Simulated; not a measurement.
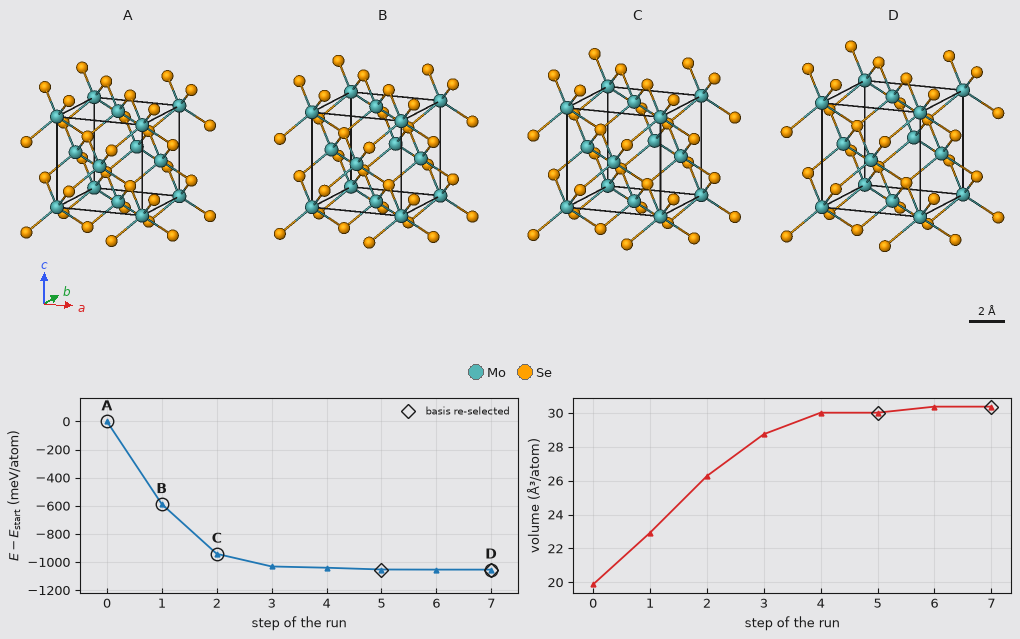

Frames of a relaxation of solid MoSe (built on the zinc blende type) (coarse preliminary run), marked on the history of the run. Style: ball-and-stick. Shown: the conventional cell (4 times the calculation's cell), slightly off an axis. Lengths and directions refer to the drawn axes.

Theory: DFT PBE+U, scalar-relativistic, plane waves, PAW. Settings: plane-wave cutoff 420 eV; k-point mesh 6 × 6 × 6; occupations gaussian; smearing width 0.1 eV; U Mo 4.38 eV; collinear spin; cell and atoms relaxed; force threshold 0.05 eV/Å; at most 80 steps.

Q: Describe the path.

A: The atoms keep their places relative to the cell (all moves are under 0.005 Å). The drawn cell changes as follows: a = b = c 5.418 → 6.240 Å (+15.2 %); the volume changes by +52.8 %. Some distances before and after: Mo–Se 2.346 → 2.702 Å. The space group stays F-43m (No. 216). The energy falls by 1053 meV per atom in 5 accepted moves (7 points after the start). All forces vanish by symmetry, so only the cell relaxes. The pressure goes from 38.64 to 0.11 GPa. The SCF was repeated twice at an unchanged geometry on a basis and grid sized afresh for the cell, which shifted the energy by 12.6 meV per atom at most. Cost: 28 s on 1 thread of AMD EPYC 7R43 64-Core Processor (Zen 3), with other jobs on the host, peak memory 0.44 GiB. Energy changes below include the shifts from bases selected anew. From step 0 to 1: volume +15.3 %, energy −588 meV per atom. From step 1 to 2: volume +14.6 %, energy −353 meV per atom. From step 2 to 7: volume +15.6 %, energy −112 meV per atom.
